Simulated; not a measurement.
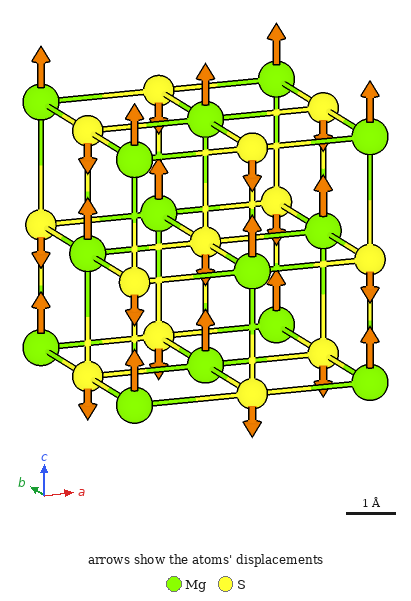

The lowest optical mode of solid MgS (a generated structure), space group Fm-3m (No. 225), at the zone centre. The orange arrows give the relative displacements of the atoms. The picture is a ball-and-stick view of the conventional cell (4 times the calculation's cell), seen slightly off an axis. Lengths and directions refer to the drawn axes.

Method: DFT PBE, scalar-relativistic, plane waves, PAW. Settings: plane-wave cutoff 420 eV; k-point mesh 8 × 8 × 8; occupations fixed; no spin polarisation.

Frequencies are those without the non-analytic (LO–TO) term.

Is this crystal at a minimum with respect to the drawn distortion?

Yes: this softest mode has a real frequency, and so have all others here. That speaks for this wave vector alone: the rest of the zone isn't judged here. This is the T₁u mode (triply degenerate; one member of the set is drawn) at 224 cm⁻¹, the only optical level, infrared-active by symmetry. The Mg sublattice moves against the S sublattice, along c; it stretches short Mg–S bonds (2.61 Å); the kinetic energy is shared as Mg 57 %, S 43 %. Its infrared intensity is 28 (D/Å)²/amu for the set. The value is the transverse one; the longitudinal partner lies at 389 cm⁻¹.

Run time: the PBE phonon run behind this needed 6.1 min (wall time) on one thread of Intel Xeon at 2.5 GHz (Skylake/Cascade Lake), with a peak memory of 0.81 GiB. The command was `dft run input.yaml --threads 1 --pin off --max-ram 2560MiB --backend cpu --events-out ev --progress --plain --runs-dir out`. The host was shared with other jobs. The program was a development build.
